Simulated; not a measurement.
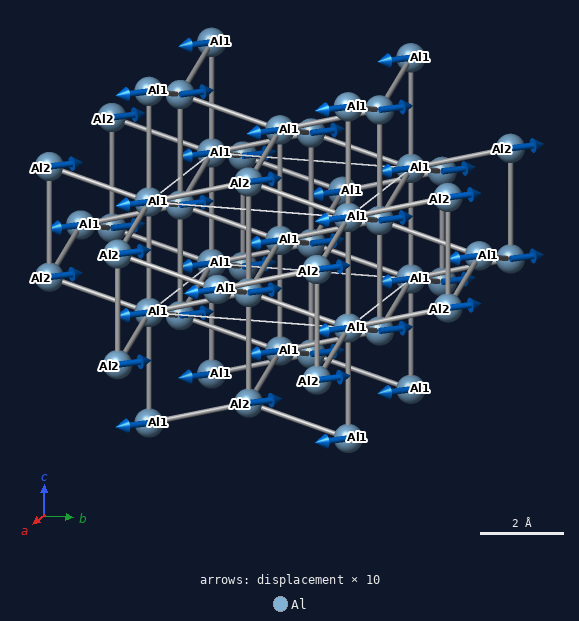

A relaxation of a crystal of Al (a generated structure, set up in I4_1/amd). The starting structure is drawn; blue arrows show the displacements (the part carried along by the change of the cell is left out), 10 times their true length.

Style: ball-and-stick. Shown: the conventional cell (2 times the calculation's cell), slightly off an axis. Lengths and directions refer to the drawn axes.

Phase: beta-Sn type.

These are results of DFT, PBE, plane waves (420 eV) with PAW, scalar-relativistic, not measurements. (plane-wave cutoff 420 eV; k-point mesh 13 × 13 × 9; occupations fermi dirac; smearing width 0.1 eV; no spin polarisation; cell and atoms relaxed; force threshold 0.01 eV/Å; at most 60 steps)

Describe the change and its energy.

After 15 accepted moves (18 points after the start) the energy has fallen by 247 meV per atom. The largest force component goes from 0.004 to 0.00032 eV/Å. Pressure: 7.51 GPa at the start and −0.01 GPa at the end. The line search rejected the trial step at point 9 of the run, counted from 0. At 2 points the geometry stayed and the basis and grid were re-selected for the new cell (energy shift of 10.8 meV per atom at most each time). The largest moves relative to the cell, 0.092 Å, are those of Al1 and Al2. Al1 goes along [1 −1 0]. The drawn cell changes as follows: a = b 5.036 → 5.419 Å (+7.6 %), c 2.750 → 2.803 Å (+1.9 %), α 90.0° → 104.7°, β 90.0° → 104.7°, γ 90.0° → 107.8°; the volume changes by +1.5 %. Near-neighbour distances that change, for instance: Al1–Al1 3.817 → 2.882 Å, Al1–Al2 3.255 → 2.848 Å, Al1–Al2 (another image) 2.610 → 2.833 Å, Al1–Al2 (another image) 2.610 → 2.776 Å. Among the angles between lasting bonds that change: Al2–Al1–Al2 94.0° → 62.5°, Al2–Al1–Al2 94.0° → 110.1°, Al1–Al1–Al2 74.7° → 89.7°. The space group (tolerance 0.01 Å) goes from I4_1/amd (No. 141) to C2/c (No. 15).

Run time: the PBE relaxation behind this (2 atoms in its input) needed 2.3 min of wall time on one thread of Intel Xeon Platinum 8259CL (Skylake/Cascade Lake). The command was `dft run input.yaml --threads 1 --pin off --max-ram 3584MiB --backend cpu --events-out ev --progress --plain --runs-dir out`. The host was shared with other jobs. The program was a development build.
